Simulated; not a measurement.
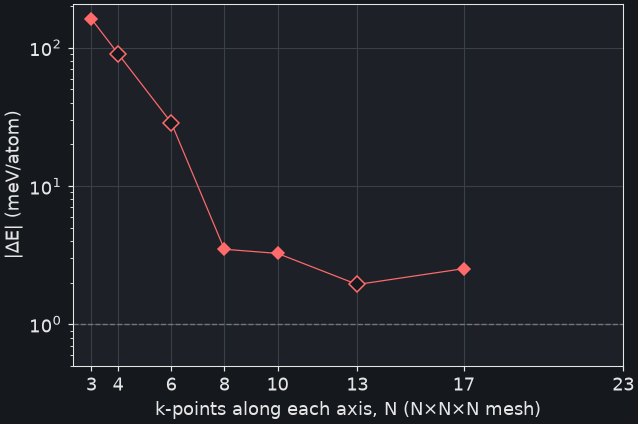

One cell, run at 8 values of the k-point mesh.
The run: Ni (Fm-3m, 1 atom in the cell), by DFT, LDA (PW92), plane waves (420 eV) with PAW, scalar-relativistic; Fermi–Dirac smearing of 0.05 eV, collinear spins.
ΔE is the free energy less its value at the densest setting, 23×23×23.
Dashed lines or grey bands mark the tolerance: 1 meV/atom.
On logarithmic panels, open markers lie below the reference value and filled ones above.

### From which setting is the free energy converged to 1 meV/atom?

The free energy at the last setting but one, 17×17×17, is still more than 1 meV/atom from the densest setting's value, so the scan doesn't show it converged. It is off by 160 meV/atom at 3×3×3, 3.5 meV/atom at 8×8×8 and 2.5 meV/atom at 17×17×17.

Run times: 8 timed runs behind this took 0.3 to 4.3 s of wall time each (median 0.88 s), on 2 threads of Arm Neoverse V2. The hosts were shared, and the program was a development build.
